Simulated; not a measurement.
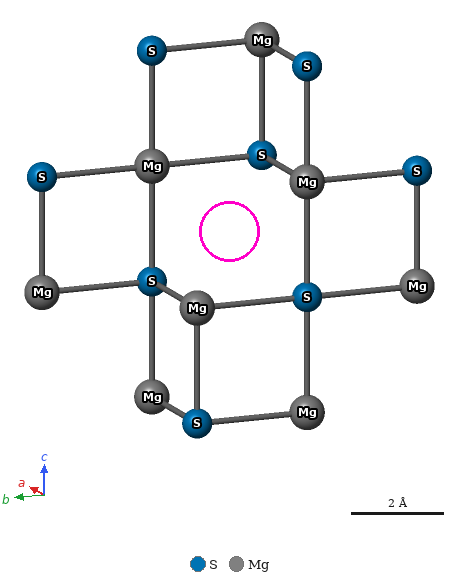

Perfect MgS. A ball-and-stick model of the atoms within 5.4 Å of one point, in a slice 3.4 Å thick across the line of sight, seen from a free direction.

Method: DFT, PBEsol, PAW, plane waves. (plane-wave cutoff 420 eV; k-point mesh 1 × 1 × 1; mesh shifted by (0.25, 0.25, 0.25); collinear spin) Fermi-Dirac smearing of 0.01 eV. A uniform background neutralises the charged cell. The axes drawn are those of the host's conventional cell.

An extra sulfur atom is put between the host's atoms (an interstitial) at the ringed place, in charge state +1. The supercell has 64 sites, and the atoms are relaxed at the host's cell.

> How do the neighbours respond?

The S atom starts at a place that has, in the undisturbed host, about 4 S at 2.24 to 2.25 Å, 4 Mg at 2.24 to 2.25 Å around it and ends with 4 Mg at 2.48 to 2.50 Å, 4 S at 2.57 Å. Of the host's atoms, a sulfur atom moves furthest from its site, by 0.34 Å. The cell's net moment is 3.00 μB.

The relaxed defect, seen from the same direction:

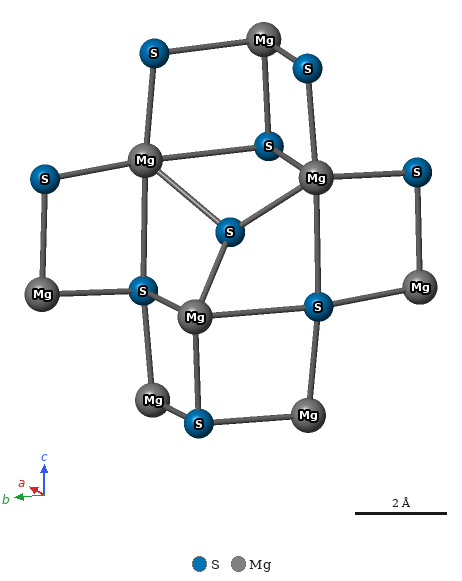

Limits of the set-up: the cell is charged, on a uniform background, and energies carry no finite-size correction.

Time and hardware: the PBEsol relaxation behind this (65 atoms in its input) took 8.7 s of wall time on one NVIDIA GB300 GPU, with 8 threads of Arm Neoverse V2. The command was `dft run in.yaml --threads 8 --pin off --max-ram 118750MiB --runs-dir r --events-out ev --progress --plain --backend cuda --devices 0,`. The machine was shared, so the time is rough. The program was a development build.
